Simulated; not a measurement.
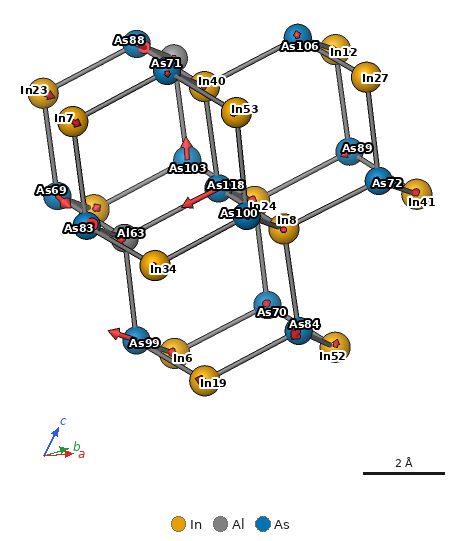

A relaxation of a crystal of In₆₀Al₄As₆₄ (a generated structure, set up in P1). The starting structure is drawn; red arrows show the displacements, 5 times their true length.

The picture is a ball-and-stick view of the atoms within 5.8 Å of the atom that moves most (axes of the cell of the calculation (origin shifted)), seen from a free direction.

These are results of an electronic-structure code, DFT, PBEsol, PAW, plane waves, not measurements. Settings: plane-wave cutoff 420 eV; k-point mesh 1 × 1 × 1; mesh shifted by (0.5, 0.5, 0.5); no spin polarisation; cell relaxed at fixed shape; force threshold 0.03 eV/Å; at most 80 steps.

Atoms of which element are displaced furthest, and by how much?

Answer. Arsenic: up to 0.21 Å, against 0.11 Å for indium.

What happened in the run?

Answer. The largest move relative to the cell is that of an As atom, 0.21 Å along [−1 −1 −1]. Largest moves by element: As 0.21 Å, In 0.11 Å, Al 0.06 Å. The drawn cell changes as follows: a = b = c 17.147 → 17.137 Å (−0.1 %); the volume changes by −0.2 %. Near-neighbour distances that change, for instance: Al–As 2.638 → 2.481 Å, Al–As 2.649 → 2.493 Å, Al–As 2.618 → 2.481 Å, Al–As 2.587 → 2.483 Å. Among the angles between lasting bonds that change: In–As–In 109.8° → 104.7°, As–In–As 108.5° → 113.6°, As–In–As 108.5° → 113.3°. The space group stays P1 (No. 1). After 4 geometry steps the energy has fallen by 1.684 eV per cell of the calculation. Largest force component: 1.1 eV/Å at the start, 0.016 eV/Å at the end. Pressure: 0.09 GPa at the start and 0.00 GPa at the end.

Cost: the run behind this (128 atoms in its input) took 19 s of wall time on one NVIDIA GB300 GPU, with 8 threads of Arm Neoverse V2. Launch command: `dft run in.yaml --threads 8 --pin off --max-ram 118750MiB --runs-dir r --events-out ev --progress --plain --backend cuda --devices 0,`. The host was shared with other jobs. The program was a development build.
